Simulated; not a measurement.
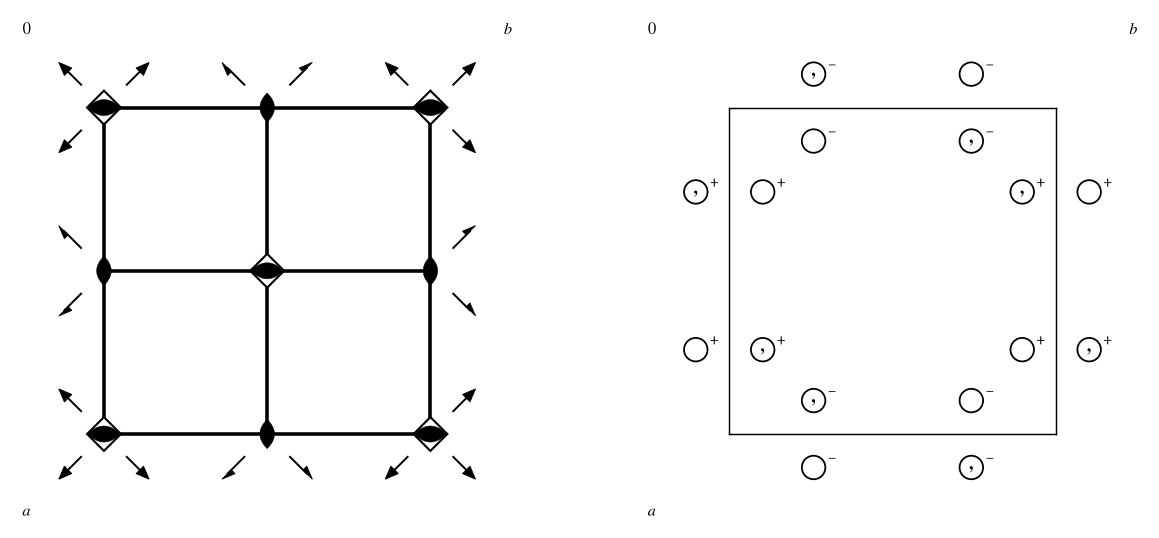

Symmetry elements (left) and general positions (right) of a space group, projected down c, computed from the operations of a computed or model structure of composition Zn2TeS, which need not be its known form.

Symbols follow the International Tables: origin at the upper left, the third axis towards the viewer; heavy, dashed, dotted, dash-dotted and dash-dot-dot lines are mirror, in-plane glide, out-of-plane glide, diagonal (n; with arrows d) and double (e) glide planes seen edge on; arrows at the rim are 2 (full head) and 2₁ (half head) axes in the plane; the corner sign is a plane parallel to the page; fractions are heights. Handed screw axes carry their printed symbol instead of tails.

A circle is a general position, a comma marks the mirror image, + and − with a fraction give the height (along the projection axis: ½+ is ½ plus the coordinate, − is its negative), and a split circle stands for two positions above each other.

Q: Identify the space group.

A: P-4m2, No. 115; primitive tetragonal, point group -42m, 8 general positions a cell.

Q: List the elements shown.

A: −4 axes along c at (0, 0; inversion point at height 0), (1/2, 1/2; inversion point at height 0); 2 axes along c at (0, 1/2), (1/2, 0); mirror planes normal to a, at x = 0, 1/2; mirror planes normal to b, at y = 0, 1/2; 2 axes along [1 1 0] at height 0; 2 axes along [−1 1 0] at height 0; 2₁ axes along [1 1 0] at height 0; 2₁ axes along [−1 1 0] at height 0. Heights repeat every half period; positions are (a, b) fractions, modulo 1.

Q: Write the general positions (in any order).

A: x, y, z
y, −x, −z
−x, −y, z
−y, x, −z
−x, y, z
−y, −x, −z
x, −y, z
y, x, −z

Time and hardware: the PBE relaxation behind this (4 atoms in its input) took 11 s of wall time on 2 threads (processor not recorded). Command: `dft run input.yaml --threads 2 --pin off --max-ram 2211MiB --backend cpu --events-out ev --progress --plain --runs-dir out`. The program was a development build.
